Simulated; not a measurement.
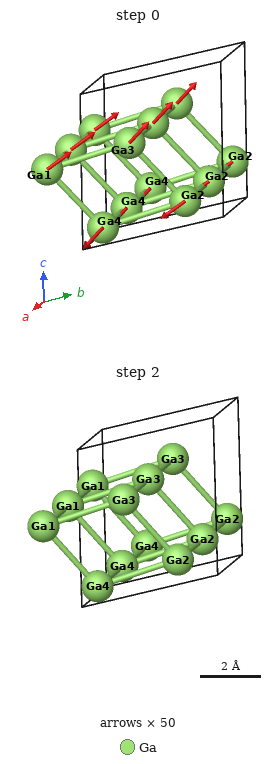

The structure of solid Ga (a generated structure, set up in P-1) before (top) and after (bottom) a relaxation, at one scale. The red arrows give the displacements (the part carried along by the change of the cell is left out), 50 times their true length.

The picture is a ball-and-stick view of the cell of the calculation, repeated 3 × 1 × 1 with one cell outlined, seen slightly off an axis.

These are results of DFT PBE, scalar-relativistic, plane waves, PAW, not measurements. Settings: plane-wave cutoff 420 eV; k-point mesh 16 × 10 × 10; occupations gaussian; smearing width 0.1 eV; no spin polarisation; cell and atoms relaxed; force threshold 0.01 eV/Å; at most 80 steps.

> What changed between the two?

The run was cut off at its time limit before it had confirmed the relaxation, so the last structure need not be the relaxed one. After 2 geometry steps the energy has fallen by 3.0 meV per atom. The largest force component goes from 0.037 to 0.044 eV/Å. Pressure: 0.20 GPa at the start and 0.13 GPa at the end. The largest moves relative to the cell, 0.021 Å, are those of Ga1, Ga2, Ga3 and Ga4. Ga3 goes along [−1 3 2]. Cell: a 2.785 → 2.835 Å (+1.8 %), b 5.346 → 5.163 Å (−3.4 %), c 5.444 → 5.510 Å (+1.2 %), α 71.9° → 72.4°, β 86.7° → 87.0°, γ 84.2° → 84.7°. Volume −0.2 %. Some distances before and after: Ga1–Ga3 2.895 → 2.835 Å, Ga1–Ga3 (another image) 2.880 → 2.822 Å, Ga1–Ga1 2.785 → 2.835 Å, Ga1–Ga2 2.741 → 2.770 Å. Bond angles that change, for instance: Ga2–Ga1–Ga4 159.2° → 161.6°. The space group stays P-1 (No. 2).

Cost: the PBE cell relaxation behind this (4 atoms in its input) was stopped at its time limit after 7.2 min of wall time on one thread of Arm Neoverse V2, with a peak memory of 1.5 GiB. The command was `dft run input.yaml --threads 1 --pin off --max-ram 3072MiB --backend cpu --events-out ev --progress --plain --runs-dir out`. The host was shared, so the time is rough. The program was a development build.
